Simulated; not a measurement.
**Geometry relaxation of Ru**

The run: geometry relaxation of Ru (Im-3m, 1 atom in the cell). Method and program: DFT, PBE, PAW with the program's default frozen-core files, scalar-relativistic, no spin polarisation.

The structure was built on a prototype by a generator; it need not be a known phase. It belongs to a series of runs on one base structure; here: bcc relaxed, PAW files.

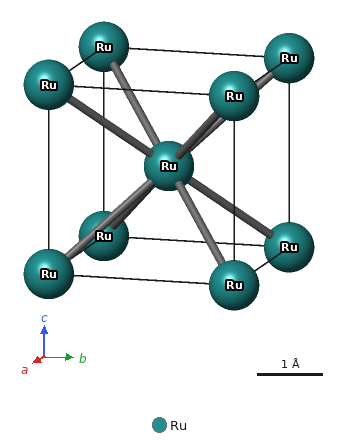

Fig. 1: The structure as given in the input (ball-and-stick view of the cell 2 times as large as that of the calculation, set on its symmetry axes, seen slightly off an axis).

**The input**
```yaml
crystal:
  lattice:
    - [-1.5098609582, 1.5098609582, 1.5098609582]
    - [1.5098609582, -1.5098609582, 1.5098609582]
    - [1.5098609582, 1.5098609582, -1.5098609582]
  atoms:
    - { symbol: Ru, position: [0.0, 0.0, 0.0] }
kpoints:
  mp_grid: { grid: [19, 19, 19] }
scf:
  occupations: { method: fermi_dirac, width: 0.05 }
hamiltonian:
  xc: pbe
  pseudopotentials: { kind: paw }
output:
  forces: true
  stress: true
  write_density: true
  write_potential: true
  elf: true
  volumetric_format: npy
relax:
  f_tol: 0.005
  max_steps: 40
  cell: {}
```

Machine: 1 thread of Arm Neoverse V2, 24 GiB of memory available, shared host.

Run as:
```bash
dft run input.yaml --threads 1 --pin off --max-ram 3072MiB --backend cpu --events-out ev --progress --plain --runs-dir out
```

**Log**
```
Engine: dft, aarch64-unknown-linux-gnu
Pseudopotentials: kind: paw
Pseudopotential: Ru, paw, valence charge 16, recommended cutoff 420 eV (normal), Ru.paw
Functional definition: PBE
  parameter kappa = 0.804
  parameter beta = 0.06672455060314922
  exchange = pbe_x(kappa = kappa, mu = beta*pi^2/3)
  correlation = pbe_c(beta = beta)
Crystal: 1 atoms, lattice volume = 13.768 Å³
Basis set: ecut = 420 eV, 249 PW (Γ), exchange–correlation on 36×36×36 points (8 copies of the dense FFT grid, shifted against one another)
Bands: 12, of which v1, the nominal top of the filled ones, is band 8 counted from 1 (7 counted from 0)
Symmetry: 48 space group operations
Space group: Im-3m (ITA 229), of the structure as read, at distance tolerance 2.4e-5 Å
k-points: 220 of 6859
Non-local potential: Ru, projectors of the file, l = 0: 3, l = 1: 2, l = 2: 2, l = 3: 1
PAW form: soft (Blöchl's): semilocal exchange-correlation on the pseudo side does not see the compensation charge
PAW one-centre angular grid: Ru, 590 points (default); XC on 64 Gauss nodes
Initial density: superposition of atomic densities (neutral atoms: chi_scale 0, normalization atom), corrected by the library's trained network
Initial wavefunctions: pseudopotential atomic-orbital guess
Functional: x = pbe(κ = 0.804, μ = 0.2195149727645171), c = pbe(β = 0.06672455060314922)
SCF iter   1: F=—  HF=-5878.054207 eV  |F-HF|=—  |Δ(HF+E_count)|=         —  Δρ=3.07e-3  dr2=2.03e-4  ethr=1.77e-3  ⟨swp⟩=5.1  Hψ=14664  notcnv=0
preconditioner: auto → none  [metal: Δε(μ)=0.005 eV  Ē_g=11.203 eV  σ=0.050 eV  W_gap=0.03  n_scr=0 (ndim 8)  ℏωp=28.3 eV  f_vac=0.000  D(μ)=1.99/eV (n_scr^D=42)]
SCF iter   2: F=—  HF=-5878.054056 eV  |F-HF|=—  |Δ(HF+E_count)|=   1.51e-4  Δρ=1.65e-3  dr2=7.71e-5  ethr=1.27e-6  ⟨swp⟩=2.0  Hψ=6102  notcnv=0
SCF iter   3: F=—  HF=-5878.054210 eV  |F-HF|=—  |Δ(HF+E_count)|=   1.54e-4  Δρ=7.19e-4  dr2=6.14e-5  ethr=4.82e-7  ⟨swp⟩=2.2  Hψ=4251  notcnv=0
SCF iter   4: F=—  HF=-5878.054193 eV  |F-HF|=—  |Δ(HF+E_count)|=   1.66e-5  Δρ=1.61e-4  dr2=3.38e-6  ethr=3.84e-7  ⟨swp⟩=2.4  Hψ=3818  notcnv=0
iter 5 did not close the SCF: its close was put off for the readings that it lacked (scf_convergence_deferred on its scf_iter line)
SCF iter   5: F=-5878.054192 eV  HF=-5878.054192 eV  |F-HF|=4.65e-8  |Δ(HF+E_count)|=   1.03e-6  Δρ=2.80e-5  dr2=8.36e-8  ethr=2.11e-8  ⟨swp⟩=2.4  Hψ=3921  notcnv=0
SCF iter   6: F=-5878.054192 eV  HF=-5878.054192 eV  |F-HF|=2.40e-10  |Δ(HF+E_count)|=   1.80e-8  Δρ=2.02e-6  dr2=3.11e-10  ethr=5.23e-10  ⟨swp⟩=5.1  Hψ=14378  notcnv=0
SCF 1 converged in 6 iterations: F = -5878.054192 eV  dr2 = 3.11e-10
  greatest PAW one-centre occupation: 0.998 electrons in one spin orbital (limit 2), on the Ru atom at site 0 (counted from 0), in its partial waves of l = 0
relax step   1: F+E_penalty+E_count = -5878.05419241 eV  Δ(F+E_penalty+E_count) = +0.000e0 eV  max|allowed force component| = 0.000e0 eV/Å  Δτ_max = 0.0000 Å  P = +10.085 GPa  Ω = 13.768 Å³  (6 SCF iters, dr2 threshold 1.00e-7 eV, accepted)
Crystal: 1 atoms, lattice volume = 14.688 Å³
Basis set: ecut = 420 eV, 321 PW (Γ), exchange–correlation on 36×36×36 points (8 copies of the dense FFT grid, shifted against one another)
Initial density: handed on by an earlier stage of this run
Initial wavefunctions: those handed on with the density
iter 1 solved again at ethr=1.86e-5 eV; its pass at ethr=3.10e-3 eV (dr2=2.97e-3 eV) is discarded
SCF iter   1: F=—  HF=-5878.056706 eV  |F-HF|=—  |Δ(HF+E_count)|=         —  Δρ=4.86e-3  dr2=3.01e-3  ethr=1.86e-5  ⟨swp⟩=2.0  Hψ=19421  notcnv=0
preconditioner: auto → none  [metal: Δε(μ)=0.005 eV  Ē_g=10.574 eV  σ=0.050 eV  W_gap=0.03  n_scr=0 (ndim 8)  ℏωp=27.4 eV  f_vac=0.000  D(μ)=2.21/eV (n_scr^D=42)]
SCF iter   2: F=—  HF=-5878.056154 eV  |F-HF|=—  |Δ(HF+E_count)|=   5.51e-4  Δρ=2.32e-3  dr2=3.01e-4  ethr=1.86e-5  ⟨swp⟩=2.2  Hψ=3902  notcnv=0
SCF iter   3: F=—  HF=-5878.056138 eV  |F-HF|=—  |Δ(HF+E_count)|=   1.61e-5  Δρ=9.80e-4  dr2=5.63e-5  ethr=1.88e-6  ⟨swp⟩=2.7  Hψ=4579  notcnv=0
SCF iter   4: F=—  HF=-5878.056148 eV  |F-HF|=—  |Δ(HF+E_count)|=   9.36e-6  Δρ=4.24e-4  dr2=1.02e-5  ethr=3.52e-7  ⟨swp⟩=1.0  Hψ=2640  notcnv=0
SCF iter   5: F=—  HF=-5878.056150 eV  |F-HF|=—  |Δ(HF+E_count)|=   2.22e-6  Δρ=8.96e-5  dr2=4.51e-7  ethr=6.38e-8  ⟨swp⟩=1.0  Hψ=2652  notcnv=0
SCF iter   6: F=-5878.056150 eV  HF=-5878.056150 eV  |F-HF|=1.84e-9  |Δ(HF+E_count)|=   1.39e-7  Δρ=9.31e-6  dr2=4.72e-9  ethr=6.25e-10  ⟨swp⟩=6.9  Hψ=13278  notcnv=0
SCF 2 converged in 6 iterations: F = -5878.056150 eV  dr2 = 4.72e-9
relax step   2: F+E_penalty+E_count = -5878.05615009 eV  Δ(F+E_penalty+E_count) = -1.958e-3 eV  max|allowed force component| = 0.000e0 eV/Å  Δτ_max = 0.0000 Å  P = -8.114 GPa  Ω = 14.688 Å³  energy of the carried Pulay correction = -4.372e-4 eV  (6 SCF iters, dr2 threshold 1.00e-7 eV, accepted)
Crystal: 1 atoms, lattice volume = 14.263 Å³
iter 1 solved again at ethr=4.94e-6 eV; its pass at ethr=3.10e-3 eV (dr2=7.91e-4 eV) is discarded
SCF iter   1: F=—  HF=-5878.068268 eV  |F-HF|=—  |Δ(HF+E_count)|=         —  Δρ=2.29e-3  dr2=6.49e-4  ethr=4.94e-6  ⟨swp⟩=2.0  Hψ=18301  notcnv=0
preconditioner: auto → none  [metal: Δε(μ)=0.014 eV  Ē_g=10.845 eV  σ=0.050 eV  W_gap=0.07  n_scr=0 (ndim 8)  ℏωp=27.8 eV  f_vac=0.000  D(μ)=2.09/eV (n_scr^D=42)]
SCF iter   2: F=—  HF=-5878.068134 eV  |F-HF|=—  |Δ(HF+E_count)|=   1.35e-4  Δρ=1.05e-3  dr2=5.78e-5  ethr=4.06e-6  ⟨swp⟩=2.2  Hψ=3684  notcnv=0
SCF iter   3: F=—  HF=-5878.068126 eV  |F-HF|=—  |Δ(HF+E_count)|=   8.06e-6  Δρ=4.45e-4  dr2=1.08e-5  ethr=3.61e-7  ⟨swp⟩=2.8  Hψ=4582  notcnv=0
SCF iter   4: F=—  HF=-5878.068128 eV  |F-HF|=—  |Δ(HF+E_count)|=   1.98e-6  Δρ=1.67e-4  dr2=1.45e-6  ethr=6.75e-8  ⟨swp⟩=1.0  Hψ=2640  notcnv=0
SCF iter   5: F=-5878.068128 eV  HF=-5878.068128 eV  |F-HF|=1.08e-8  |Δ(HF+E_count)|=   3.17e-7  Δρ=2.98e-5  dr2=4.68e-8  ethr=6.25e-10  ⟨swp⟩=6.0  Hψ=14375  notcnv=0
SCF 3 converged in 5 iterations: F = -5878.068128 eV  dr2 = 4.68e-8
relax step   3: F+E_penalty+E_count = -5878.06812799 eV  Δ(F+E_penalty+E_count) = -1.198e-2 eV  max|allowed force component| = 0.000e0 eV/Å  Δτ_max = 0.0000 Å  P = -0.551 GPa  Ω = 14.263 Å³  energy of the carried Pulay correction = -2.388e-4 eV  (5 SCF iters, dr2 threshold 1.00e-7 eV, accepted)
Crystal: 1 atoms, lattice volume = 14.234 Å³
iter 1 solved again at ethr=1.83e-8 eV; its pass at ethr=3.10e-3 eV (dr2=2.93e-6 eV) is discarded
SCF iter   1: F=—  HF=-5878.068194 eV  |F-HF|=—  |Δ(HF+E_count)|=         —  Δρ=1.74e-4  dr2=3.31e-6  ethr=1.83e-8  ⟨swp⟩=2.0  Hψ=17552  notcnv=0
preconditioner: auto → none  [metal: Δε(μ)=0.014 eV  Ē_g=10.867 eV  σ=0.050 eV  W_gap=0.07  n_scr=0 (ndim 8)  ℏωp=27.8 eV  f_vac=0.000  D(μ)=2.09/eV (n_scr^D=42)]
SCF iter   2: F=—  HF=-5878.068190 eV  |F-HF|=—  |Δ(HF+E_count)|=   3.71e-6  Δρ=8.59e-5  dr2=3.67e-7  ethr=1.83e-8  ⟨swp⟩=2.2  Hψ=3697  notcnv=0
SCF iter   3: F=-5878.068190 eV  HF=-5878.068190 eV  |F-HF|=1.20e-8  |Δ(HF+E_count)|=   6.40e-9  Δρ=3.44e-5  dr2=6.91e-8  ethr=6.25e-10  ⟨swp⟩=7.0  Hψ=13488  notcnv=0
SCF 4 converged in 3 iterations: F = -5878.068190 eV  dr2 = 6.91e-8
relax step   4: F+E_penalty+E_count = -5878.06819025 eV  Δ(F+E_penalty+E_count) = -6.226e-5 eV  max|allowed force component| = 0.000e0 eV/Å  Δτ_max = 0.0000 Å  P = +0.006 GPa  Ω = 14.234 Å³  energy of the carried Pulay correction = -2.253e-4 eV  (3 SCF iters, dr2 threshold 1.00e-7 eV, accepted)
Initial wavefunctions: pseudopotential atomic-orbital guess (no wavefunctions were taken with the density)
iter 1 solved again at ethr=1.03e-7 eV; its pass at ethr=3.10e-3 eV (dr2=1.65e-5 eV) is discarded
SCF iter   1: F=—  HF=-5878.068385 eV  |F-HF|=—  |Δ(HF+E_count)|=         —  Δρ=1.38e-4  dr2=2.78e-7  ethr=1.03e-7  ⟨swp⟩=3.0  Hψ=22606  notcnv=0
preconditioner: auto → none  [metal: Δε(μ)=0.014 eV  Ē_g=10.866 eV  σ=0.050 eV  W_gap=0.07  n_scr=0 (ndim 8)  ℏωp=27.8 eV  f_vac=0.000  D(μ)=2.09/eV (n_scr^D=42)]
SCF iter   2: F=—  HF=-5878.068383 eV  |F-HF|=—  |Δ(HF+E_count)|=   1.72e-6  Δρ=6.86e-5  dr2=5.80e-8  ethr=1.74e-9  ⟨swp⟩=2.7  Hψ=4324  notcnv=0
SCF iter   3: F=—  HF=-5878.068384 eV  |F-HF|=—  |Δ(HF+E_count)|=   5.70e-7  Δρ=1.71e-5  dr2=1.26e-8  ethr=3.62e-10  ⟨swp⟩=2.4  Hψ=3558  notcnv=0
SCF iter   4: F=—  HF=-5878.068384 eV  |F-HF|=—  |Δ(HF+E_count)|=   2.79e-8  Δρ=1.53e-6  dr2=1.09e-10  ethr=7.88e-11  ⟨swp⟩=2.8  Hψ=4358  notcnv=0
SCF iter   5: F=-5878.068384 eV  HF=-5878.068384 eV  |F-HF|=0.00e0  |Δ(HF+E_count)|=  1.82e-12  Δρ=5.52e-8  dr2=5.22e-14  ethr=1.00e-12  ⟨swp⟩=5.0  Hψ=10622  notcnv=0
SCF 5 converged in 5 iterations: F = -5878.068384 eV  dr2 = 5.22e-14
relax step   5: F+E_penalty+E_count = -5878.06838374 eV  Δ(F+E_penalty+E_count) = -1.935e-4 eV  max|allowed force component| = 0.000e0 eV/Å  Δτ_max = 0.0000 Å  P = -0.017 GPa  Ω = 14.234 Å³  stress off target by 1.70e-2 GPa  SCF on the basis re-selected at this cell (its energy is not comparable with the rows above)  (5 SCF iters)
```

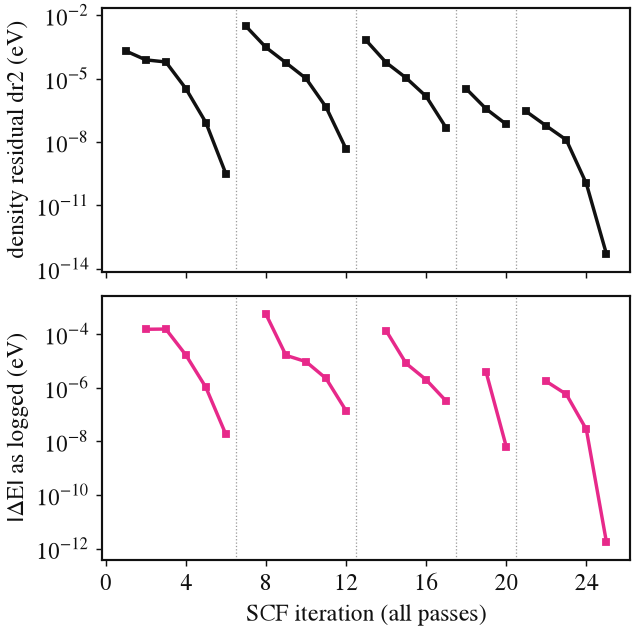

Fig. 2: Convergence of the self-consistent field: density residual dr2 and size of the energy change against the SCF iteration. The dotted lines part the SCF passes of the relaxation: geometry steps, rejected trials and re-solves on a re-selected basis. The 5 passes take 3 to 6 iterations each, 25 in all.

```
basis re-selected at this cell: Δ(F+E_penalty+E_count) = -1.935e-4 eV, ΔP = -0.023 GPa vs the last step (what re-selecting the basis moved, of the pressure what is left beyond the Pulay correction that the steps carried, after the strain that the cell walked since its last selection, with what the two solves' SCF thresholds leave and, on support functions, any second-order correction that the steps lacked; it is no measure of the basis error at this ecutwfc). This SCF's stress stands 1.70e-2 GPa from its target on what of the cell is left free (relax.cell.stress_tol is 5.00e-2 GPa) and its largest allowed force component is 0.00e0 eV/Å (relax.f_tol is 5.00e-3 eV/Å): within both
SCF converged after 5 iterations
Free energy (F): -5878.068384 eV
Harris-Foulkes:  -5878.068384 eV  (|F-HF|=0.00e0)
Internal energy: -5878.051294 eV  (E = F + TS)
E sigma→0 (E₀):  -5878.059839 eV
Entropy (-TS):   -0.017090 eV (-17.090 meV/atom)
Fermi energy:    22.359762 eV
--- Per-component energies (eV) ---
  E_band       = -70.236526
  E_kinetic    = 513.543571
  E_local      = -1308.447477  (includes V_loc(G=0)·N_el)
  E_nonlocal   = 344.030008
  E_hartree    = 420.564199
  E_xc         = -189.960918
  E_vxc        = -238.424800  (∫ρ·V_xc dr)
  E_paw        = -3461.027142  (= ΣΔE_a)
  E_vpaw       = -222.066043  (= ΣTr[D̂ρ^β])
  E_aug_tail   = -0.000187  (compensation charges beyond the density's cutoff)
  E_ewald      = -2196.753349
  E_smearing   = -0.017090  (= −TS)
  E_closure    = 0.000000  (closes the sum)
  Σ components = -5878.068384   (vs F -5878.068384, Δ=0.00e0)
--- Forces (eV/Å), atoms counted from 1 ---
  atom   1  Ru     0.00000000    -0.00000000     0.00000000
  max |Σ_I F_I| component: 3.29e-32 eV/Å
--- Stress (GPa, compression-positive) ---
       -0.017047      -0.000000       0.000000
       -0.000000      -0.017047      -0.000000
       -0.000000      -0.000000      -0.017047
  P = ⅓ Tr σ = -0.0170 GPa (-0.170 kbar)
--- Band table (eV; the first three rows and the last of 220) ---
  k-point 0: bands = ["-50.7262", "-20.1794", "-20.1794", "-20.1794", "14.4904", "19.6163", "19.6163", "19.6163", "22.2616", "22.2616", "39.2393", "39.2393"]
  k-point 1: bands = ["-50.7219", "-20.2055", "-20.1878", "-20.1794", "14.6101", "19.5616", "19.6134", "19.7184", "22.1886", "22.2650", "39.3078", "39.3699"]
  k-point 2: bands = ["-50.7095", "-20.2810", "-20.2123", "-20.1796", "14.9549", "19.4069", "19.5967", "20.0202", "22.0144", "22.2770", "39.4445", "39.6466"]
  k-point 219: bands = ["-50.4496", "-20.8363", "-20.8318", "-20.8318", "16.2905", "16.3070", "23.9898", "23.9898", "24.0670", "31.3252", "31.7376", "31.7376"]
--- Relaxed structure (4 steps of the walk, 4 accepted, 1 SCFs on fresh bases) ---
  F+E_penalty+E_count = -5878.06838374 eV   max|allowed force component| = 0.000e0 eV/Å   (the final SCF, on the basis selected at the relaxed cell)
  cell:  # Å, volume = 14.2345 Å³
    - [-1.5267235061410067, 1.5267235061410067, 1.5267235061410067]
    - [1.5267235061410067, -1.5267235061410067, 1.5267235061410067]
    - [1.5267235061410067, 1.5267235061410067, -1.5267235061410067]
  atoms:
    - { symbol: Ru, position: [0.0, 0.0, 0.0] }
```

**File rho_z.tsv**
```
# z_ang	rho[e/angstrom^3]
# format = dft-planar-average/11
# lattice	-1.526723506	1.526723506	1.526723506
# lattice	1.526723506	-1.526723506	1.526723506
# lattice	1.526723506	1.526723506	-1.526723506
# sites	1
# site	44	0.000000000	0.000000000	0.000000000
0.000000	2.124205e0
0.146909	2.054610e0
0.293818	1.852449e0
0.440727	1.544170e0
0.587636	1.185845e0
0.734545	8.500244e-1
0.881454	5.938593e-1
1.028363	4.375471e-1
1.175272	3.638895e-1
1.322181	3.435884e-1
1.469090	3.638895e-1
1.615999	4.375471e-1
1.762908	5.938593e-1
1.909817	8.500244e-1
2.056727	1.185845e0
2.203636	1.544170e0
2.350545	1.852449e0
2.497454	2.054610e0
```

**File v_z.tsv**
```
# z_ang	v_es[eV]	v_tot[eV]
# format = dft-planar-average/11
# xc	pbe
# density_cutoff_ev	1680
# datasets	Ru=:simpson_from_first_knot:soft
# lattice	-1.526723506	1.526723506	1.526723506
# lattice	1.526723506	-1.526723506	1.526723506
# lattice	1.526723506	1.526723506	-1.526723506
# sites	1
# site	44	0.000000000	0.000000000	0.000000000
0.000000	-5.053016e0	-2.112691e1
0.146909	-4.191449e0	-2.014188e1
0.293818	-1.727524e0	-1.730425e1
0.440727	2.010254e0	-1.295025e1
0.587636	6.537759e0	-7.614028e0
0.734545	1.124605e1	-1.999122e0
0.881454	1.544696e1	3.076947e0
1.028363	1.853156e1	6.871707e0
1.175272	2.021644e1	9.016643e0
1.322181	2.069848e1	9.659849e0
1.469090	2.021644e1	9.016643e0
1.615999	1.853156e1	6.871707e0
1.762908	1.544696e1	3.076947e0
1.909817	1.124605e1	-1.999122e0
2.056727	6.537759e0	-7.614028e0
2.203636	2.010254e0	-1.295025e1
2.350545	-1.727524e0	-1.730425e1
2.497454	-4.191449e0	-2.014188e1
```

**Trajectory as extended XYZ (Å, eV, eV/Å), 5 frames, from step=1 to step=5**
```
1
Lattice="-1.5099 1.5099 1.5099 1.5099 -1.5099 1.5099 1.5099 1.5099 -1.5099" Properties=species:S:1:pos:R:3:forces:R:3 step=1 energy=-5878.05419 pressure_GPa=10.08
Ru    0.0000    0.0000    0.0000    0.0000   0.0000   0.0000
1
Lattice="-1.5428 1.5428 1.5428 1.5428 -1.5428 1.5428 1.5428 1.5428 -1.5428" Properties=species:S:1:pos:R:3:forces:R:3 step=2 energy=-5878.05615 pressure_GPa=-8.11
Ru    0.0000    0.0000    0.0000    0.0000   0.0000   0.0000
1
Lattice="-1.5277 1.5277 1.5277 1.5277 -1.5277 1.5277 1.5277 1.5277 -1.5277" Properties=species:S:1:pos:R:3:forces:R:3 step=3 energy=-5878.06813 pressure_GPa=-0.55
Ru    0.0000    0.0000    0.0000    0.0000   0.0000   0.0000
1
Lattice="-1.5267 1.5267 1.5267 1.5267 -1.5267 1.5267 1.5267 1.5267 -1.5267" Properties=species:S:1:pos:R:3:forces:R:3 step=4 energy=-5878.06819 pressure_GPa=0.01
Ru    0.0000    0.0000    0.0000    0.0000   0.0000   0.0000
1
Lattice="-1.5267 1.5267 1.5267 1.5267 -1.5267 1.5267 1.5267 1.5267 -1.5267" Properties=species:S:1:pos:R:3:forces:R:3 step=5 energy=-5878.06838 pressure_GPa=-0.02
Ru    0.0000    0.0000    0.0000    0.0000   0.0000   0.0000
```

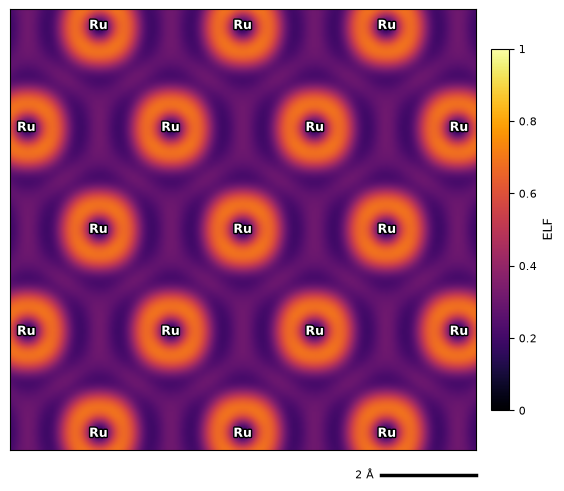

Fig. 3: Electron localisation function on the (110) plane of the conventional cell. Atoms in the plane: Ru. Ru–Ru (2.64 Å): the ELF is about 0.30 at the midpoint; no localised pair between them. The strong features right at Ru lie inside the PAW spheres (semicore, d or f shells) and say nothing about bonding. The plotted fields are those of the smooth pseudo-waves, so they aren't physical inside the PAW spheres.

**Results in brief**

```json
{"quantity": "outcome", "value": "converged"}
{"quantity": "space group (tolerance 0.01 Å)", "value": "Im-3m (229)"}
{"quantity": "electrons treated", "value": "16"}
{"quantity": "free energy", "value": "−5878.0684 eV"}
{"quantity": "Fermi energy", "value": "22.360 eV"}
{"quantity": "pressure", "value": "−0.02 GPa"}
{"quantity": "final volume", "value": "14.23 Å³"}
{"quantity": "largest force (length of the vector) at the end", "value": "under 0.001 eV/Å"}
{"quantity": "final cell", "value": "a = 2.644 Å, b = 2.644 Å, c = 2.644 Å, α = 109.47°, β = 109.47°, γ = 109.47°"}
{"quantity": "wall time", "value": "9 s"}
{"quantity": "peak memory", "value": "0.31 GiB"}
```
